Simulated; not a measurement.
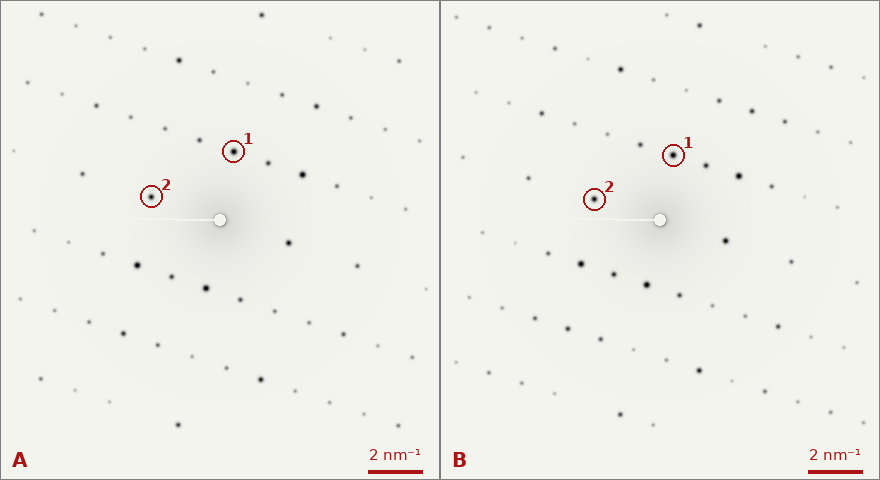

Kinematic electron diffraction patterns (200 kV, B = 0.5 Å², same scale) along [100] of the run's own cell, for the start and the end of one relaxation of BF2 with the program, DFT PBE, scalar-relativistic, plane waves, PAW. k mesh 8×8×4. The start is a generated model structure, and the relaxation ends in the nearest stationary point of its symmetry, not necessarily the ground state. Spot 1 is 0 -1 0 and spot 2 is 0 0 -2 in both.

Start structure:

```
B F
1.0
     3.77436   -2.27530    0.00000
     3.77436    2.27530    0.00000
    -1.76954    0.00000    7.43995
B F
2 4
Direct
  0.64766 0.35234 0.25000
  0.35234 0.64766 0.75000
  0.37363 0.36472 0.13805
  0.63528 0.62637 0.36195
  0.62637 0.63528 0.86195
  0.36472 0.37363 0.63805
```

**Which pattern belongs to the start structure, and which to the relaxed one?**

A is the start: its cell gives d(1) = 3.868 Å, d(2) = 3.720 Å and an angle of 83.0°. B is the relaxed structure, with d(1) = 4.074 Å (+5.3 %), d(2) = 3.911 Å (+5.1 %) and 83.9°.

**Name reflections whose intensity changes strongly on relaxation.**

0 2 -3 goes from 5.8 to 12 % of the strongest spot.

**What did the relaxation do to the structure and the energy?**

The volume changed by +16.0 % to 24.71 Å³ an atom; with the mean shift removed, the atoms moved by up to 0.10 Å relative to the cell; the space group stayed C2/c (No. 15); the free energy fell by 2.5 meV an atom. Relaxed cell: a = 4.625 Å, b = 4.625 Å, c = 7.988 Å, α = 99.99°, β = 99.99°, γ = 62.37°.

Cost: the PBE cell relaxation behind this (6 atoms in its input) needed 8.2 min (wall time) on one thread of Intel Xeon at 2.7 GHz, with a peak memory of 0.69 GiB. Command: `dft run input.yaml --threads 1 --pin off --max-ram 2560MiB --backend cpu --events-out ev --progress --plain --runs-dir out`. The host was shared, so the time is rough. The program was a development build.
